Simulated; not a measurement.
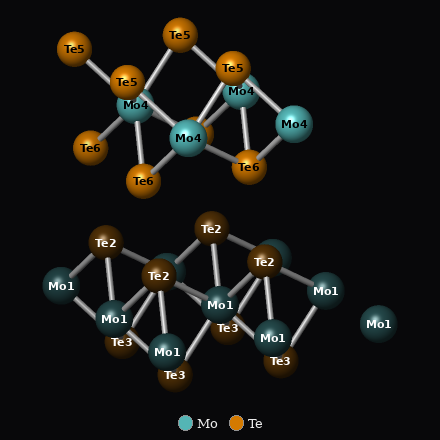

The system is a bilayer of two Te₂Mo sheets of the 1H type, the upper one turned by 180 degrees about the normal (6 atoms in the cell); the picture shows the structure at the first grid point; the lower layer is drawn fainter. The upper layer of a bilayer is slid over the lower one; relaxed at each slide: nothing; the origin of the map has Te6 above Te2; the distance between the facing planes is held at 3.48 Å. Places are given modulo a cell vector. The map is drawn in real space over the plane of the slide. Grid: 6 × 6 points; 10 points were computed and 26 follow by symmetry. All energies are given in meV/Å² relative to the lowest grid point. At a held distance the lowest stacking need not be the one that binds best once the distance relaxes. All numbers below come from DFT PBE+D3(BJ), scalar-relativistic, plane waves, PAW. Settings: cutoff 420 eV, k-mesh 9×9×1, gaussian smearing 0.05 eV, no spin polarisation.

Its coordinates:

```yaml
crystal:
  lattice:
    - [3.50460, 0.00000, 0.00000]
    - [-1.75230, 3.03507, 0.00000]
    - [0.00000, 0.00000, 24.76643]
  atoms:
    - { symbol: Mo, position: [0.00000, 0.00000, 0.25505] }
    - { symbol: Te, position: [0.33334, 0.66667, 0.32840] }
    - { symbol: Te, position: [0.33334, 0.66667, 0.18170] }
    - { symbol: Mo, position: [0.66667, 0.33335, 0.54226] }
    - { symbol: Te, position: [0.33334, 0.66667, 0.61561] }
    - { symbol: Te, position: [0.33334, 0.66667, 0.46891] }
```

Range: slide of the upper layer along the first cell vector from 0.000 to 0.833; slide of the upper layer along the second cell vector from 0.000 to 0.833.

Question: What landscape does the calculation give?

Answer: The lowest grid point is at (4/6, 2/6) of the cell vectors. The highest grid point, (0/6, 0/6) of the cell vectors, lies 20.7 meV/Å² above the lowest. Facing atoms of the upper layer at the lowest point: Te above Mo of a deeper plane, the Mo behind them above Te; at the highest: Te above Te.

```csv
"second ↓, first →",0/6,1/6,2/6,3/6,4/6,5/6
5/6,16.3,10.8,5.5,5.5,10.8,16.3
4/6,8.0,5.5,4.3,5.5,8.0,9.2
3/6,4.0,5.5,5.5,4.0,2.5,2.5
2/6,8.0,10.8,8.0,2.5,0.0,2.5
1/6,16.3,16.3,9.2,2.5,2.5,9.2
0/6,20.7,16.3,8.0,4.0,8.0,16.3
```

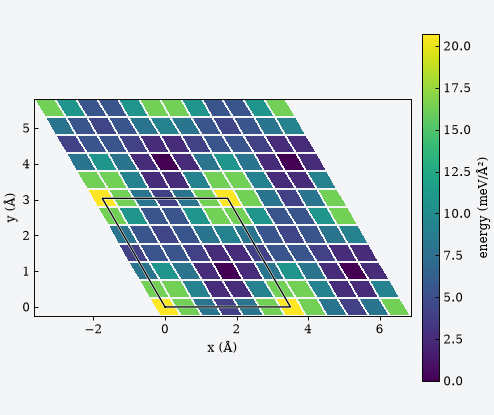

Drawn: one coloured cell a grid point, the outline of one cell of the 2 × 2 shown.

Time for the 10 points that were run: 4.8 min on 2 threads of Intel(R) Xeon(R) Platinum 8259CL CPU @ 2.50GHz (Skylake/Cascade Lake), with other jobs on the host.

PAW datasets: the set soft_1.
